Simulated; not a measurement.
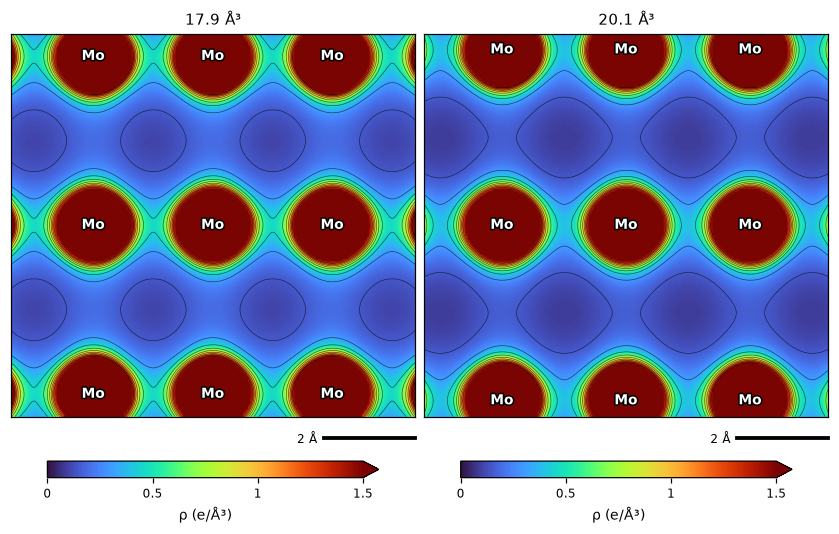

Mo. The valence charge density (pseudo) of cells scaled evenly to different volumes (given per atom above each panel), on the (110) plane of each (indices in the axes of the cell below), at one length scale and on one colour scale.

A generated structure, not necessarily the stable one; computed without spin polarisation.

Method: DFT, RPBE, plane waves (420 eV) with PAW, scalar-relativistic.

The largest cell:

```
CELL_PARAMETERS angstrom
2.71839 0.00000 0.00000
0.00000 2.71839 0.00000
0.00000 0.00000 2.71839
ATOMIC_POSITIONS crystal
Mo 0.00000 0.00000 0.00000
```

| volume (Å³/atom) | Mo–Mo contact in the plane (Å) | ρ at its midpoint (e/Å³) | 
| --- | --- | --- |
| 17.94 | 2.618 | 0.467 | 
| 19.37 | 2.686 | ? | 
| 20.09 | 2.718 | 0.395 | 

> Estimate the missing row, and compare with the calculation.

Over the known rows ln ρ falls by 1.67 per Å of Mo–Mo distance (the line through the two), which gives 0.417 e/Å³ at 2.686 Å; the calculation gives 0.416 e/Å³.

Timing: 3 timed runs behind this took 0.97 to 2.1 s of wall time each, on 2 threads (processor not recorded). The program was a development build.
